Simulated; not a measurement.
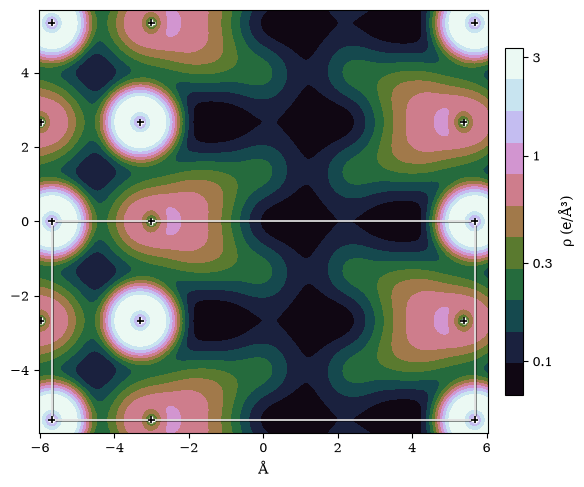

The valence pseudo-density on a plane through atoms (crosses mark nuclei in the plane).

Method: DFT PBE, scalar-relativistic, plane waves, PAW; 4f electrons in the core of a trivalent norm-conserving potential.

Candidates:
A. ErB2, a = 3.73 Å, b = 11.36 Å, c = 3.81 Å, α = 90.00°, β = 90.00°, γ = 90.00°. Space group Cmcm; a generated structure, not necessarily the stable one; computed without spin polarisation; no Hubbard U on the f states and no spin–orbit coupling.
B. NdTe2, a = 3.95 Å, b = 3.95 Å, c = 6.28 Å, α = 90.00°, β = 90.00°, γ = 90.00°. Space group P4/mmm; a generated structure, not necessarily the stable one; changed on purpose from its base cell (volume × 0.91, shape and atoms relaxed); computed pressure about 5 GPa in this cell; computed without spin polarisation; no Hubbard U on the f states and no spin–orbit coupling.

> Which candidate gave the map?

Candidate A: ErB2 on the (101) plane of the conventional cell, which holds Er and B. Er–B (2.67 Å): ρ is about 0.25 e/Å³ halfway.

Wall-clock times: PBE fixed-volume relaxation (3 atoms), 76 s; PBE cell relaxation (6 atoms), 5.1 min. They ran on one thread of Arm Neoverse V2. This isn't a like-for-like benchmark. The hosts were shared, and the program was a development build.
